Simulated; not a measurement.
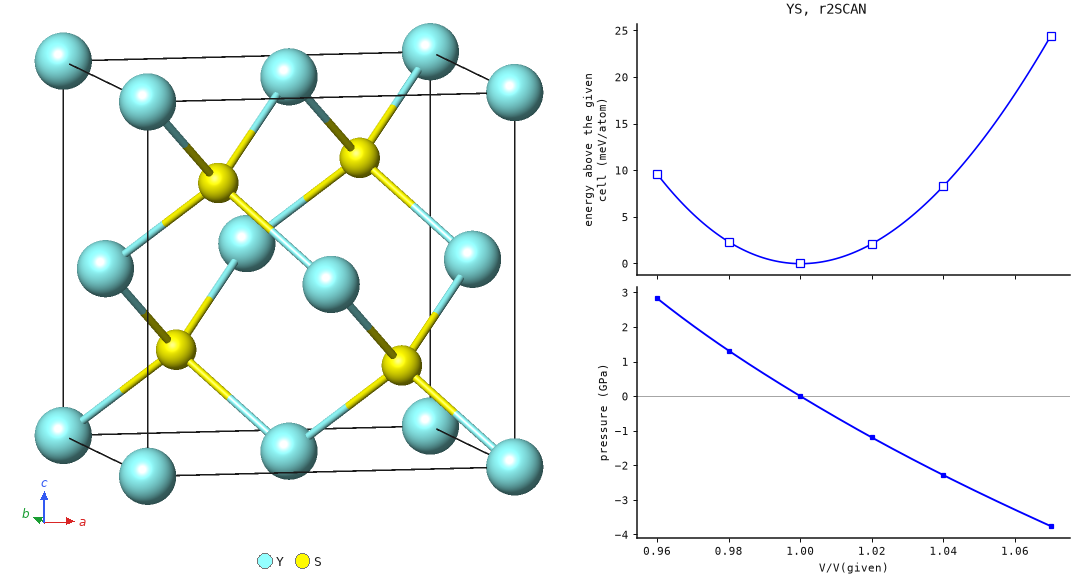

How it was computed, with an electronic-structure code: plane-wave density functional theory, PAW datasets, Gaussian smearing 0.05 eV: equation of state, the given cell scaled in volume with shape and atoms relaxed at each volume (as far as symmetry leaves them free); third-order Birch-Murnaghan fit. Level: r2SCAN, no spin polarisation.

- PAW set: soft_2
- wave cutoff: 500 eV
- k mesh: 10×10×10
- symmetry use: detected

Cell as given: a = 4.322 Å, b = 4.322 Å, c = 4.322 Å, α = 60.00°, β = 60.00°, γ = 60.00°; 2 atoms.

**Figure.** Energy above the given cell and pressure against V/V(given) for YS, space group F-43m (No. 216) (cell built by us, not taken from a database). The conventional cell is drawn beside the plot.

V(given) is 28.54 Å³/atom.

A third-order Birch–Murnaghan fit gives V0 = 28.54 Å³/atom, B0 = 62.7 GPa and B′ = 3.8. The energy above the given cell is 9.60 meV/atom at V/V(given) 0.96 and 24.42 meV/atom at 1.07; the lowest computed point is at V/V(given) 1.00 (0.00 meV/atom), and no other minimum shows among the points. The pressure falls from 2.829 GPa at V/V(given) 0.96 to −3.759 GPa at 1.07, and changes sign near 1.00. The solid is metallic at every point.

One of the inputs:
```
crystal:
  lattice:
    - [0.0, 3.0761498513, 3.0761498513]
    - [3.0761498513, 0.0, 3.0761498513]
    - [3.0761498513, 3.0761498513, 0.0]
  atoms:
    - { symbol: "Y", position: [0.0, 0.0, 0.0] }
    - { symbol: S, position: [0.25, 0.25, 0.25] }
basis:
  ecutwfc: 500
  ecutrho_ratio: 4
kpoints:
  mp_grid: { grid: [10, 10, 10] }
hamiltonian:
  xc: r2scan
scf:
  occupations: { method: gaussian, width: 0.05 }
output:
  forces: true
  stress: true
  eigenvalues: true
```

Run as:
```bash
dft run input.yaml --threads 2 --pin off --max-ram 2662MiB --backend cpu --events-out ev --progress --plain --runs-dir out
```

Timing: 6 of the runs behind this (r2SCAN single point; inputs of 2 atoms) took 4.1 to 28 s of wall time each (median 4.6 s), on 2 threads of Arm Neoverse V2. The hosts were shared, and the program was a development build.
